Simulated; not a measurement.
**Eu4Ti4PO11 (cell with a defect): density, localisation and related maps**

```
CELL_PARAMETERS angstrom
-3.94866 3.94866 3.94866
3.94866 -3.94866 3.94866
3.94866 3.94866 -3.94866
ATOMIC_POSITIONS crystal
Eu 0.98975 0.49487 0.49487
Eu 0.50000 0.00513 0.49487
Eu 0.50000 0.49487 0.00513
Eu 0.01025 0.00513 0.00513
Ti 0.50000 0.47783 0.47783
Ti 0.00000 0.00000 0.50000
Ti 0.00000 0.50000 0.00000
Ti 0.50000 0.02217 0.02217
P 0.50000 0.75000 0.75000
O 0.00000 0.25000 0.75000
O 0.00000 0.75000 0.25000
O 0.50000 0.25000 0.25000
O 0.75254 0.73175 0.47921
O 0.24746 0.22667 0.47921
O 0.24746 0.76825 0.02079
O 0.75254 0.27333 0.02079
O 0.24746 0.47921 0.22667
O 0.75254 0.02079 0.27333
O 0.75254 0.47921 0.73175
O 0.24746 0.02079 0.76825
```

Built by placing these elements on a known structure type; Hubbard U of 6 eV on Eu f and 4 eV on Ti d only; spin-polarised.

Theory: DFT PBE+U, scalar-relativistic, plane waves, PAW.

Core electrons are frozen (PAW), and the valence fields are smoothed inside the atomic spheres.

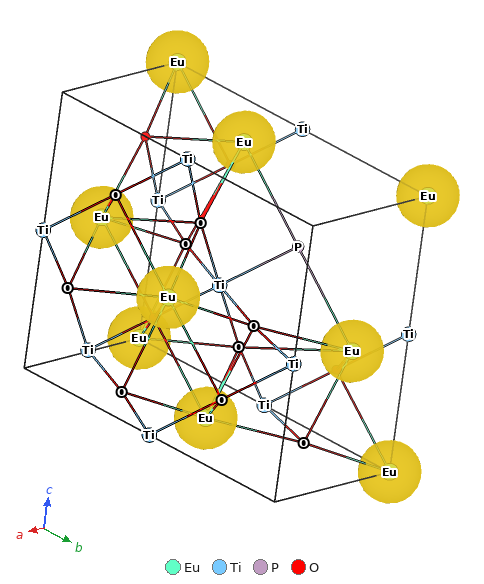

Figure 1. Isosurfaces of the spin density (up minus down) at +0.6 (yellow) and −0.6 e/Å³ (cyan), seen slightly off an axis. Sticks mark near contacts.

Q: Describe the spin distribution.

A: The spin density sits on Eu: +6.7 μB (×4) in one cell of 20 atoms, with smaller moments on other sites: P (up to −0.14 μB): parallel moments (a ferromagnetic arrangement) in this solution. The cell of the calculation (20 atoms) carries 27.0 μB of net spin moment. Only one sign reaches the isovalue.

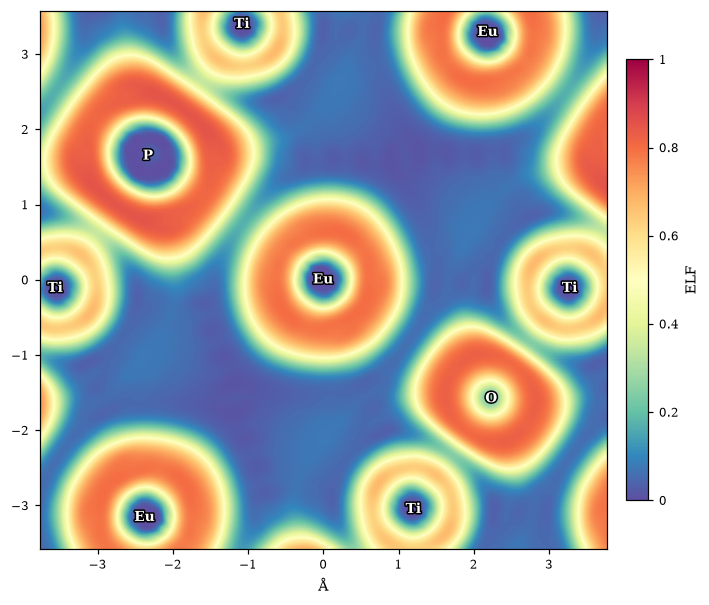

Figure 2. Electron localisation function on the (100) plane of the calculation cell.

Q: Read the bonding off the picture.

A:
- Atoms in the plane: Eu, Ti, P and O.
- Ti–O (1.80 Å): the ELF peaks at about 0.80 in the valence shell of O, 0.5 Å from its nucleus, and drops to about 0.25 between the two atoms: no shared electron pair shows on this line.
- Ti–P (2.15 Å): the ELF peaks at about 0.85 in the valence shell of P, 0.8 Å from its nucleus, and is about 0.55 at the midpoint.
- Eu–P (2.85 Å): the ELF peaks at about 0.80 in the valence shell of P, 0.9 Å from its nucleus, and drops to about 0.15 between the two atoms.
- Eu–O (2.73 Å): the ELF is about 0.05 at the midpoint; no shared electron pair shows on this line.
- The features right at Eu and Ti lie inside the PAW spheres, where the map follows smoothed inner orbitals and isn't to be read closely.

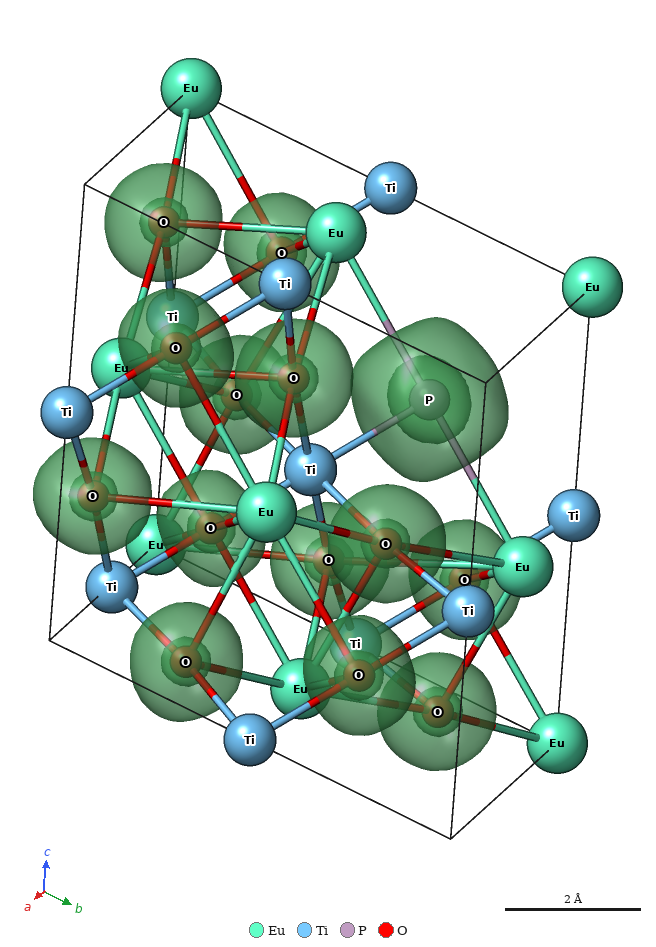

Figure 3. Isosurface of the ELF at 0.7 (green), seen slightly off an axis. Core shells and regions of very low density are left out. Sticks mark near contacts.

Q: Where are the electrons localised?

A: At this value the surface marks out eleven regions wrapped around O (the valence shell of each) and one region wrapped around P (its valence shell), counted in one cell of 20 atoms. Regions shared between cells count once.

Q: Metal or insulator at this level of theory?

A: It has no gap at the Fermi level at this level of theory.

Cost: the PBE+U relaxation behind this (20 atoms in its input) took 43 s on 8 threads of Arm Neoverse V2, with a peak memory of 1.7 GiB. Command: `dft run input.yaml --threads 8 --pin off --max-ram 14336MiB --backend cpu --events-out ev --progress --plain --runs-dir out`. The host was shared, and the program was a development build.
